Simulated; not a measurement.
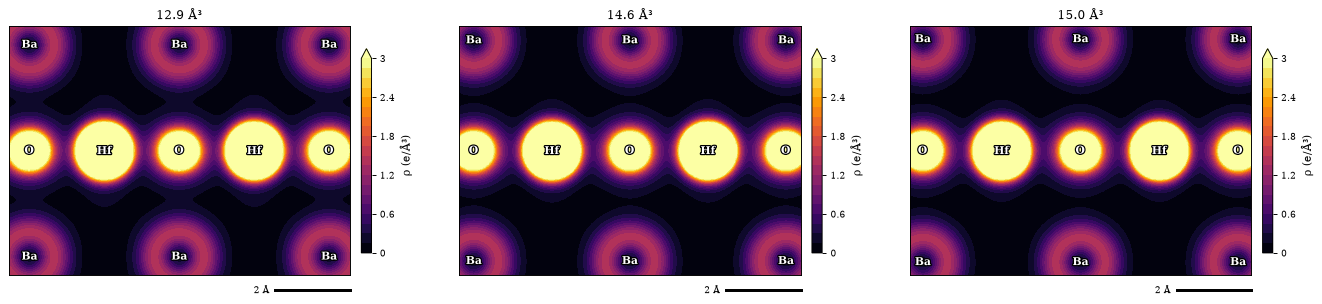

BaHfO$_{3}$. The valence pseudo-density of cells scaled evenly to different volumes (given per atom above each panel), on the (110) plane of each (indices in the axes of the cell below), at one length scale and on one colour scale.

Started from the cubic perovskite prototype, which need not be the ambient phase.

Computed with DFT, HSE06, plane waves, PAW.

Core electrons are frozen (PAW), and the valence fields are smoothed inside the atomic spheres.

The largest cell:

```
Ba Hf O
1.0
     4.21883    0.00000    0.00000
     0.00000    4.21883    0.00000
     0.00000    0.00000    4.21883
Ba Hf O
1 1 3
Direct
  0.00000 0.00000 0.00000
  0.50000 0.50000 0.50000
  0.50000 0.50000 0.00000
  0.50000 0.00000 0.50000
  0.00000 0.50000 0.50000
```

| volume (Å³/atom) | Hf–O contact in the plane (Å) | ρ at its midpoint (e/Å³) | pressure (GPa) | gap on the mesh (eV) | 
| --- | --- | --- | --- | --- |
| 12.90 | 2.005 | 0.943 | 26.7 | 5.38 | 
| 13.72 | 2.047 | ? | ? | ? | 
| 14.58 | 2.089 | 0.748 | −0.2 | 5.18 | 
| 15.02 | 2.109 | 0.709 | −5.0 | 5.11 | 

Estimate the missing row, and compare with the calculation.

Answer. Over the known rows ln ρ falls by 2.75 per Å of Hf–O distance (a least-squares line), which gives 0.840 e/Å³ at 2.047 Å; the calculation gives 0.839 e/Å³. For the pressure, a straight line in volume between the neighbouring rows gives 13.6 GPa; the calculation gives 11.4, lower because pressure rises ever faster on compression. For the gap on the mesh, a straight line in volume between the neighbouring rows gives 5.28 eV; the calculation gives 5.31.

Time and hardware: 4 timed runs behind this (HSE06 single point; inputs of 5 atoms) took 48 to 62 s of wall time each, on one NVIDIA H100 GPU, with 2 threads of AMD EPYC 7R13 (Zen 3). The hosts were shared with other jobs. The program was a development build.
